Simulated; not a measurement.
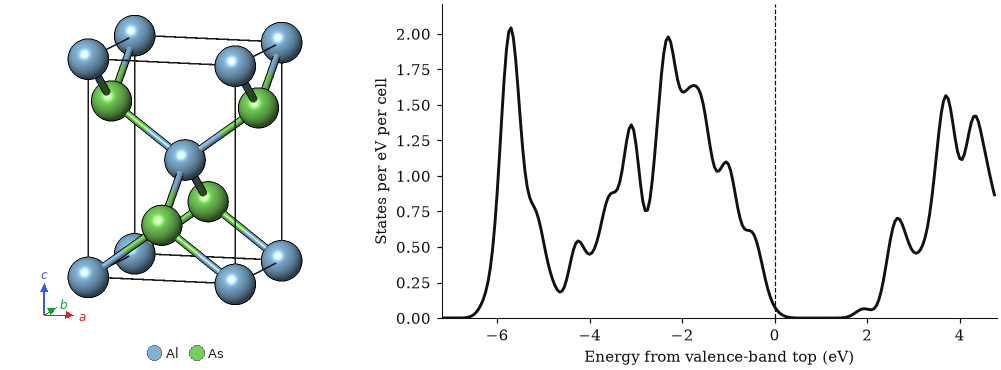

Density of states, beside the structure. Energies are counted from the top of the valence band. The curve is built from the levels of the k mesh with Gaussians 0.4 eV wide, which also blur the band edges.

The input:

```
crystal:
  lattice:
    - [-0.0474100414, 2.8389246371, 2.8389246371]
    - [2.8389246371, -0.0474100414, 2.8389246371]
    - [2.7915145957, 2.7915145957, 0.0]
  atoms:
    - { symbol: Al, position: [-0.0023673369, -0.0023673369, 0.0023673369] }
    - { symbol: As, position: [0.2523673369, 0.2523673369, 0.2476326631] }
kpoints:
  mp_grid: { grid: [6, 6, 6] }
  band_path:
    path:
      - [0.0, 0.0, 0.0]
      - [-0.5, -0.5, 0.0]
      - [-0.375, -0.375, 0.25]
      - [-0.375, 0.0, 0.375]
      - [0.0, 0.0, 0.5]
      - [-0.5, -0.25, 0.25]
    npoints: 1
hamiltonian:
  xc: hse06
scf:
  occupations: { method: fixed }
  n_extra_bands: 4
output:
  forces: true
  stress: true
  eigenvalues: true
```

Run as:
```bash
dft run input.yaml --threads 4 --pin off --max-ram 3686MiB --backend cpu --events-out ev --progress --plain --runs-dir out
```

Q: Metal or insulator, going by the density of states?

A: There is a gap; over the k points computed it is 1.88 eV (indirect; the smallest direct gap is 2.69 eV).

Q: How wide is the upper valence band?

A: The upper group of valence states starts about 6.3 eV under the valence-band top, with a gap beneath it; it holds about 6 electrons a cell.

The HSE06 single point behind this (2 atoms in its input) took 28 s on 4 threads (processor not recorded). The program was a development build.
